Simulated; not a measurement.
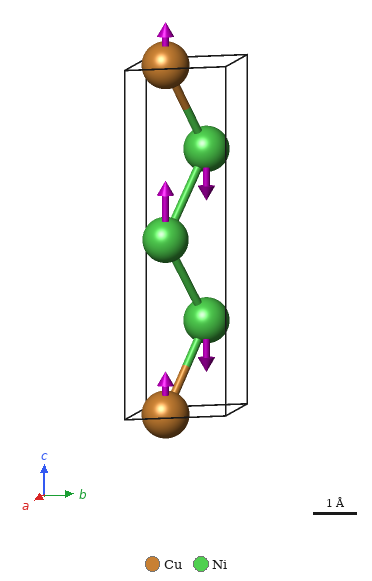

One vibrational mode of solid CuNi₃ (a generated structure) at the zone centre. The purple arrows are the displacements of the atoms (eigenvector over the root of the mass), of arbitrary overall length and sign. A ball-and-stick model of the cell of the calculation, seen slightly off an axis.

Theory: DFT PBE, scalar-relativistic, plane waves, PAW.

Input file:
```yaml
crystal:
  lattice:
    - [2.4984574607, 0.0, 0.0]
    - [-1.2492287304, 2.1637276313, 0.0]
    - [0.0, 0.0, 8.2583055048]
  atoms:
    - { symbol: Cu, position: [0.6666666667, 0.3333333333, 0.0] }
    - { symbol: Ni, position: [0.3333333333, 0.6666666667, 0.7454981505], spin: 0.58 }
    - { symbol: Ni, position: [0.3333333333, 0.6666666667, 0.2545018495], spin: 0.58 }
    - { symbol: Ni, position: [0.6666666667, 0.3333333333, 0.5], spin: 0.75 }
basis:
  ecutwfc: 420
kpoints:
  mp_grid: { grid: [24, 24, 6] }
hamiltonian:
  xc: pbe
scf:
  occupations: { method: gaussian, width: 0.2 }
output:
  eigenvalues: true
  populations: true
magnetization:
  spin_polarized: true
phonons:
  method: dfpt
  eigenvectors: true
```

Command:
```bash
dft run input.yaml --threads 4 --pin off --max-ram 8192MiB --backend cpu --events-out ev --progress --plain --runs-dir out
```

The frequencies depend somewhat on the k-mesh and the smearing.

Q: Describe the mode and give its frequency.

A: This is the A₂″ mode at 276 cm⁻¹, the highest optical level, infrared-active by symmetry. The Ni (1f) and Cu sublattices move against the Ni (2h) sublattice, along c; the kinetic energy is shared as Ni 86 %, Cu 14 %. In this calculation the crystal has no gap, so free carriers would screen its infrared response.

The PBE phonon run behind this took 39 min on 4 threads of Intel Xeon at 2.7 GHz, with a peak memory of 5.9 GiB. The host was shared with other jobs. The program was a development build.
